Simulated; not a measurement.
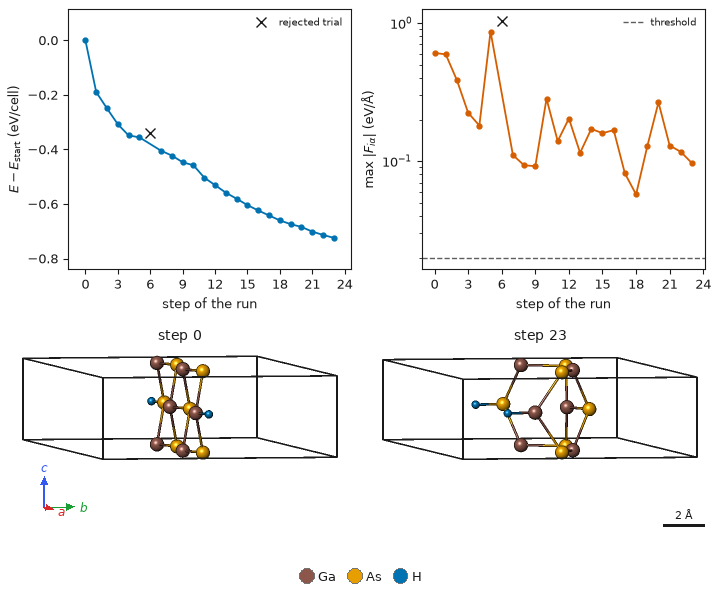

First and last geometry of a relaxation of a wire of composition Ga2As2H, with the history of the run. A ball-and-stick model of the cell of the calculation, with the vacuum cut short, seen from a free direction.

Case: zigzag ribbon, 4 formula units a period, edges capped with H, edge spins parallel.

Theory: DFT PBE, scalar-relativistic, plane waves, PAW. Set-up: plane-wave cutoff 420 eV; k-point mesh 1 × 1 × 13; occupations gaussian; smearing width 0.05 eV; collinear spin; cell relaxed at fixed a, b, alpha, beta, gamma; force threshold 0.02 eV/Å; at most 45 steps.

Read the history and describe the run.

The run was cut off at its time limit before the relaxation converged, so the last structure is only a point on the way. The energy falls by 0.724 eV per cell of the calculation in 22 accepted moves (23 points after the start). The largest force component goes from 0.61 to 0.096 eV/Å. The line search rejected the trial step at point 6 of the run, counted from 0. The largest moves relative to the centre of the atoms, 3.57 Å, are those of H atoms. Largest moves by element: H 3.57 Å, As 1.98 Å, Ga 1.86 Å. Along the periodic axis the drawn cell goes c 4.044 → 3.976 Å (−1.7 %). Among the contacts that change: As–Ga 2.405 → 2.444 Å, As–Ga 2.405 → 2.421 Å, As–H 1.520 → 1.534 Å, Ga–H 1.570 → 1.565 Å. Bond angles that change, for instance: Ga–As–H 114.4° → 96.5°, Ga–As–Ga 114.4° → 103.8°, Ga–As–Ga 114.4° → 104.8°. The program noted that the starting moments weren't kept.

```
step  E − E(0), meV/atom  largest force component, eV/Å      note
   0                0.00                         0.6075          
   1              -18.96                         0.5934          
   2              -24.98                         0.3851          
   3              -30.75                         0.2240          
   4              -34.85                         0.1809          
   5              -35.55                         0.8681          
   6              -34.12                         1.0417  rejected
   7              -40.46                         0.1106          
   8              -42.23                         0.0933          
   9              -44.69                         0.0920          
  10              -45.79                         0.2830          
  11              -50.32                         0.1396          
  12              -53.07                         0.2035          
  13              -55.84                         0.1148          
  14              -58.06                         0.1711          
  15              -60.40                         0.1594          
  16              -62.37                         0.1676          
  17              -64.19                         0.0815          
  18              -66.00                         0.0574          
  19              -67.38                         0.1279          
  20              -68.40                         0.2664          
  21              -70.10                         0.1296          
  22              -71.33                         0.1167          
  23              -72.40                         0.0964
```

Run time: the PBE cell relaxation behind this (10 atoms in its input) was stopped at its time limit after 42 min of wall time on 4 threads of Intel Xeon at 2.5 GHz (Skylake/Cascade Lake), with a peak memory of 2.2 GiB. Command: `dft run input.yaml --threads 4 --pin off --max-ram 11264MiB --backend cpu --events-out ev --progress --plain --runs-dir out`. The host was shared, so the time is rough. The program was a development build.
